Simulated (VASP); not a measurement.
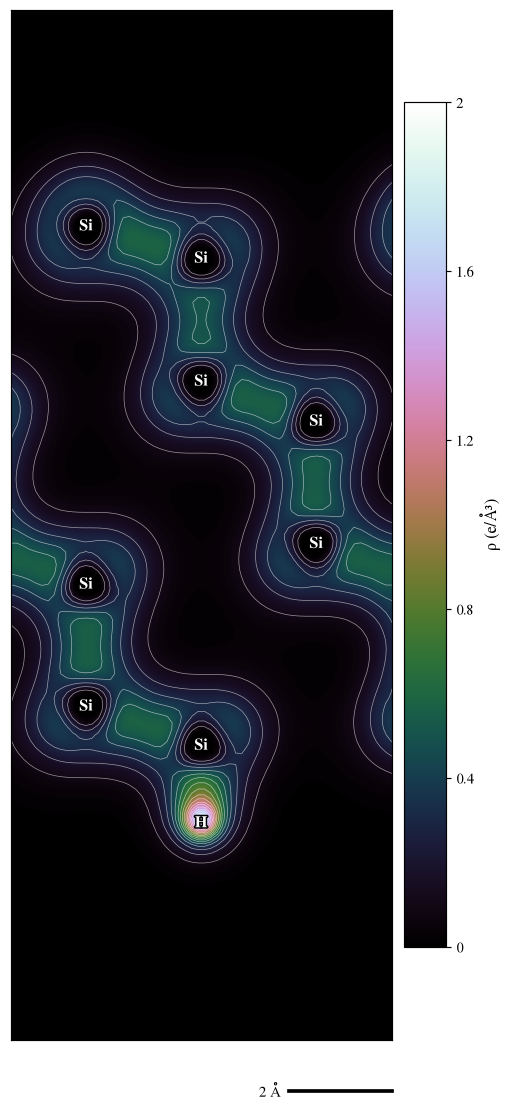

Si8H (slab). Valence pseudo-density on the (110) plane of the calculation cell, a cut from vacuum to vacuum.

These are results of VASP, Kohn-Sham DFT of a periodic cell, PBE, VASP PAW PBE potentials, recommended, not measurements.

Core electrons are frozen (PAW), and the valence fields are smoothed inside the atomic spheres.

```xyz
9
Lattice="3.8669 0.0000 0.0000 -1.9334 3.3488 0.0000 0.0000 0.0000 29.8297" Properties=species:S:1:pos:R:3 pbc="T T T"
Si    0.0000    0.0000   10.5752
Si    1.9335    1.1163   11.3359
Si    1.9335    1.1163   13.7008
Si    0.0000    2.2326   14.4901
Si    0.0000    2.2326   16.8642
Si    0.0000    0.0000   17.6392
Si    0.0000    0.0000   20.0256
Si    1.9335    1.1163   20.6514
H     0.0000    0.0000    9.0712
```

Q: Read the bonding off the picture.

A:
- The section cuts through Si and H sites.
- Si–H (1.50 Å): ρ at the midpoint is about 0.74 e/Å³.
- Si–Si (2.32 Å): ρ at the midpoint is about 0.58 e/Å³.
- Si–Si (2.36 Å): ρ is about 0.57 e/Å³ halfway.
- The density dies away to nearly zero in the vacuum.

The VASP run behind this took 66 s (wall time) on 2 MPI ranks of AMD EPYC 9R45 (Zen 5). The command was `mpirun -np 2 vasp_std > vasp.out`. The host was shared, so the time is rough.
